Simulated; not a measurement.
# AlCu5: geometry relaxation (part 2 of 2)

Continued. System: AlCu5 (Pmmm, 6 atoms in the cell). Method: DFT PBE, scalar-relativistic, plane waves, PAW, no spin polarisation; cutoff 420 eV, 14×12×6 k-mesh, Gaussian smearing of 0.1 eV. The structure was made by a generator, so it may or may not be a known phase.

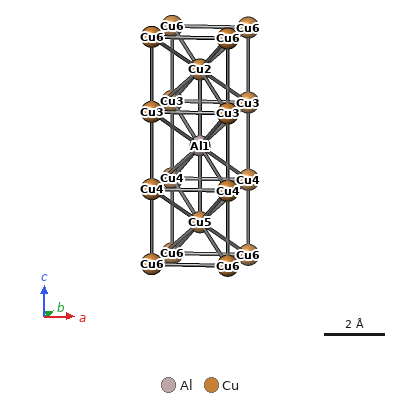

Figure 1. The geometry at step 3 of the log (ball-and-stick view of the cell of the calculation, seen slightly off an axis; atoms are numbered from 1 in the order of the input).

Output, continued:
```
--- Per-component energies (eV) ---
  E_band       = -1831.802713
  E_kinetic    = 1528.171516
  E_local      = -23532.398923  (includes V_loc(G=0)·N_el)
  E_nonlocal   = 1953.088294
  E_hartree    = 10541.793247
  E_xc         = -491.573624
  E_vxc        = -612.282036  (∫ρ·V_xc dr)
  E_paw        = -8775.972017  (= ΣΔE_a)
  E_vpaw       = -2251.969554  (= ΣTr[D̂ρ^β])
  E_aug_tail   = 0.001412  (compensation charges beyond the density's cutoff)
  E_ewald      = -14886.888766
  E_smearing   = -0.009136  (= −TS)
  E_closure    = -0.000000  (closes the sum)
  Σ components = -33663.787996   (vs F -33663.787996, Δ=0.00e0)
--- Forces (eV/Å), atoms counted from 1 ---
  atom   1  Al    -0.00000000     0.00000000     0.00000000
  atom   2  Cu     0.00000000     0.00000000     0.00184223
  atom   3  Cu     0.00000000     0.00000000     0.00192985
  atom   4  Cu    -0.00000000    -0.00000000    -0.00192985
  atom   5  Cu    -0.00000000    -0.00000000    -0.00184223
  atom   6  Cu     0.00000000     0.00000000     0.00000000
  max |Σ_I F_I| component: 2.17e-19 eV/Å
--- Stress (GPa, compression-positive) ---
        9.560590      -0.000000      -0.000000
       -0.000000       9.517191      -0.000000
       -0.000000      -0.000000       9.580536
  P = ⅓ Tr σ = 9.5528 GPa (95.528 kbar)
--- Band table (eV; the first three rows and the last of 224) ---
  k-point 0: bands = ["-96.8537", "-96.8520", "-96.3453", "-96.3420", "-96.2096", "-54.2534", "-54.2514", "-54.2058", "-54.1876", "-54.1859", "-54.1842", "-53.7740", "-53.7424", "-53.7134", "-53.6968", "-53.6677", "-53.6620", "-53.5831", "-53.5760", "-53.5437", "5.6536", "8.5279", "8.6192", "11.3321", "11.7530", "11.7995", "11.9166", "12.2670", "12.2995", "12.5507", "12.7630", "12.9107", "13.0488", "13.0911", "13.2231", "13.2363", "13.2833", "13.5209", "13.5547", "13.7010", "13.7916", "13.8913", "14.1794", "14.2382", "14.2545", "14.2550", "14.4231", "14.7424", "17.1411", "18.0369", "18.4643", "20.9535", "21.0919", "21.6087", "24.7661", "25.0047", "26.6768", "28.0943", "28.2447"]
  k-point 1: bands = ["-96.8537", "-96.8520", "-96.3453", "-96.3420", "-96.2096", "-54.2533", "-54.2514", "-54.2060", "-54.1876", "-54.1859", "-54.1840", "-53.7739", "-53.7424", "-53.7134", "-53.6968", "-53.6677", "-53.6620", "-53.5831", "-53.5760", "-53.5437", "5.7003", "7.8972", "9.3462", "11.3615", "11.7135", "11.7761", "11.8707", "12.2495", "12.2720", "12.5593", "12.7442", "12.9917", "13.0550", "13.0913", "13.2127", "13.2371", "13.2745", "13.5243", "13.5249", "13.7078", "13.8064", "13.8911", "14.1413", "14.1487", "14.2512", "14.3701", "14.4133", "14.7431", "16.9270", "17.3078", "19.7945", "20.3123", "20.9542", "22.4790", "24.5433", "25.3681", "26.7387", "26.8875", "27.8018"]
  k-point 2: bands = ["-96.8537", "-96.8520", "-96.3453", "-96.3420", "-96.2095", "-54.2533", "-54.2514", "-54.2064", "-54.1876", "-54.1859", "-54.1837", "-53.7739", "-53.7424", "-53.7134", "-53.6968", "-53.6677", "-53.6620", "-53.5831", "-53.5760", "-53.5437", "5.8125", "7.3950", "10.1295", "11.4390", "11.4558", "11.7735", "11.8318", "12.1531", "12.2187", "12.5930", "12.7281", "13.0700", "13.0876", "13.1589", "13.1895", "13.2445", "13.2585", "13.4661", "13.5297", "13.7212", "13.8372", "13.8903", "13.9513", "14.1196", "14.2444", "14.3926", "14.6059", "14.7446", "15.9361", "17.7326", "19.4486", "20.9468", "21.4724", "23.6196", "24.3074", "25.1968", "26.0728", "26.4432", "26.8855"]
  k-point 223: bands = ["-96.8501", "-96.8484", "-96.3414", "-96.3386", "-96.2065", "-54.2500", "-54.2480", "-54.2337", "-54.2317", "-54.2021", "-54.1794", "-53.7701", "-53.7370", "-53.7194", "-53.7085", "-53.7061", "-53.6940", "-53.5812", "-53.5803", "-53.5763", "10.8441", "11.1186", "11.4242", "11.5442", "11.6836", "11.7978", "12.2746", "12.3355", "12.5174", "12.6670", "12.7866", "12.8902", "12.9377", "12.9620", "13.0919", "13.1338", "13.2159", "13.3881", "13.6754", "13.7818", "13.8629", "14.3262", "14.5145", "14.5632", "14.7068", "15.7225", "15.8158", "16.0412", "16.2331", "17.0095", "17.8464", "19.6768", "20.1170", "21.2396", "21.2487", "21.5113", "21.7760", "21.9129", "23.4075"]
--- Relaxed structure (3 steps of the walk, 3 accepted, 1 SCFs on fresh bases) ---
  F+E_penalty+E_count = -33663.78799589 eV   max|allowed force component| = 1.930e-3 eV/Å   (the final SCF, on the basis selected at the relaxed cell)
  cell:  # Å, volume = 69.9318 Å³
    - [2.6033116999106034, 0.0, 0.0]
    - [0.0, 3.498240802883919, 0.0]
    - [0.0, 0.0, 7.678898913885534]
  atoms:
    - { symbol: Al, position: [0.5, 0.5000000000000001, 0.5] }
    - { symbol: Cu, position: [0.5, 0.5000000000000001, 0.8360316806473574] }
    - { symbol: Cu, position: [0.0, 0.0, 0.6700168950287443] }
    - { symbol: Cu, position: [0.0, 0.0, 0.32998310497125566] }
    - { symbol: Cu, position: [0.5, 0.5000000000000001, 0.1639683193526426] }
    - { symbol: Cu, position: [0.0, 0.0, 0.0] }
```

Trajectory as extended XYZ (Å, eV, eV/Å), 4 frames, from step=1 to step=4:
```
6
Lattice="2.6011 0.0000 0.0000 0.0000 3.5028 0.0000 0.0000 0.0000 7.6754" Properties=species:S:1:pos:R:3:forces:R:3 step=1 energy=-33663.78788 pressure_GPa=9.56
Al    1.3006    1.7514    3.8377    0.0000   0.0000   0.0000
Cu    1.3006    1.7514    6.4188    0.0000   0.0000  -0.0142
Cu    0.0000    0.0000    5.1453    0.0000   0.0000  -0.0216
Cu    0.0000    0.0000    2.5302    0.0000   0.0000   0.0216
Cu    1.3006    1.7514    1.2567    0.0000   0.0000   0.0142
Cu    0.0000    0.0000    0.0000    0.0000   0.0000   0.0000
6
Lattice="2.6017 0.0000 0.0000 0.0000 3.5017 0.0000 0.0000 0.0000 7.6760" Properties=species:S:1:pos:R:3:forces:R:3 step=2 energy=-33663.78795 pressure_GPa=9.56
Al    1.3009    1.7508    3.8380    0.0000   0.0000   0.0000
Cu    1.3009    1.7508    6.4185    0.0000   0.0000  -0.0080
Cu    0.0000    0.0000    5.1446    0.0000   0.0000  -0.0122
Cu    0.0000    0.0000    2.5314    0.0000   0.0000   0.0122
Cu    1.3009    1.7508    1.2575    0.0000   0.0000   0.0080
Cu    0.0000    0.0000    0.0000    0.0000   0.0000   0.0000
6
Lattice="2.6033 0.0000 0.0000 0.0000 3.4982 0.0000 0.0000 0.0000 7.6789" Properties=species:S:1:pos:R:3:forces:R:3 step=3 energy=-33663.78801 pressure_GPa=9.55
Al    1.3017    1.7491    3.8394    0.0000   0.0000   0.0000
Cu    1.3017    1.7491    6.4198    0.0000   0.0000   0.0018
Cu    0.0000    0.0000    5.1450    0.0000   0.0000   0.0019
Cu    0.0000    0.0000    2.5339    0.0000   0.0000  -0.0019
Cu    1.3017    1.7491    1.2591    0.0000   0.0000  -0.0018
Cu    0.0000    0.0000    0.0000    0.0000   0.0000   0.0000
6
Lattice="2.6033 0.0000 0.0000 0.0000 3.4982 0.0000 0.0000 0.0000 7.6789" Properties=species:S:1:pos:R:3:forces:R:3 step=4 energy=-33663.78800 pressure_GPa=9.55
Al    1.3017    1.7491    3.8394    0.0000   0.0000   0.0000
Cu    1.3017    1.7491    6.4198    0.0000   0.0000   0.0018
Cu    0.0000    0.0000    5.1450    0.0000   0.0000   0.0019
Cu    0.0000    0.0000    2.5339    0.0000   0.0000  -0.0019
Cu    1.3017    1.7491    1.2591    0.0000   0.0000  -0.0018
Cu    0.0000    0.0000    0.0000    0.0000   0.0000   0.0000
```

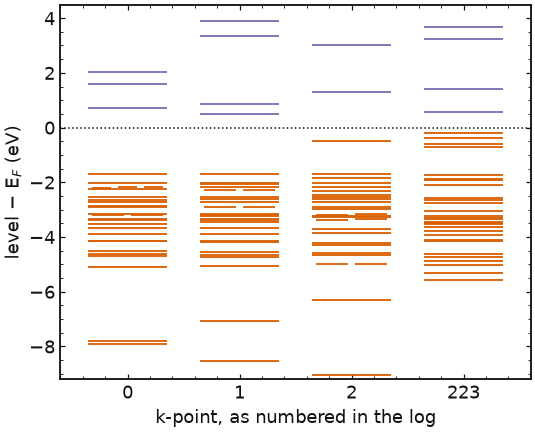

Figure 2. Kohn–Sham levels near the Fermi level (dotted) at the few k-points that the log prints; levels within 0.02 eV of each other stand side by side. The system is metallic on the full mesh.

The run was set up as follows.

Input file:
```yaml
crystal:
  lattice:
    - [2.6011228266, 0.0, 0.0]
    - [0.0, 3.5027594619, 0.0]
    - [0.0, 0.0, 7.675446458]
  atoms:
    - { symbol: Al, position: [0.5, 0.5, 0.5] }
    - { symbol: Cu, position: [0.5, 0.5, 0.8362733314] }
    - { symbol: Cu, position: [0.0, 0.0, 0.6703526227] }
    - { symbol: Cu, position: [0.0, 0.0, 0.3296473773] }
    - { symbol: Cu, position: [0.5, 0.5, 0.1637266686] }
    - { symbol: Cu, position: [0.0, 0.0, 0.0] }
basis:
  ecutwfc: 420
kpoints:
  mp_grid: { grid: [14, 12, 6] }
hamiltonian:
  xc: pbe
scf:
  occupations: { method: gaussian, width: 0.1 }
output:
  forces: true
  stress: true
  eigenvalues: true
relax:
  adjacent_minimum: "off"
  f_tol: 0.01
  max_steps: 30
  cell: { stress_tol: 0.1, fix: [volume] }
```

Launch command:
```bash
dft run input.yaml --threads 4 --pin off --max-ram 8192MiB --backend cpu --events-out ev --progress --plain --runs-dir out
```

Key numbers:

| quantity | value |
| --- | --- |
| outcome | converged |
| space group (tolerance 0.01 Å) | Pmmm (47) |
| electrons treated | 98 |
| free energy | −33663.7880 eV |
| Fermi energy | 16.432 eV |
| gap on the k-point mesh | none (metallic) |
| pressure | 9.55 GPa |
| final volume | 69.93 Å³ |
| largest force (length of the vector) at the end | 0.002 eV/Å |
| final cell | a = 2.603 Å, b = 3.498 Å, c = 7.679 Å, α = 90.00°, β = 90.00°, γ = 90.00° |
| hardware | 4 threads of Intel Xeon @ 2.50GHz (Skylake/Cascade Lake), 256 GiB of memory available, shared host |
| wall time | 72 s (CPU time 4.6 min) |
| peak memory | 0.98 GiB |

The cell is under a pressure of 9.6 GPa at this level, so it is not at its volume of zero pressure.
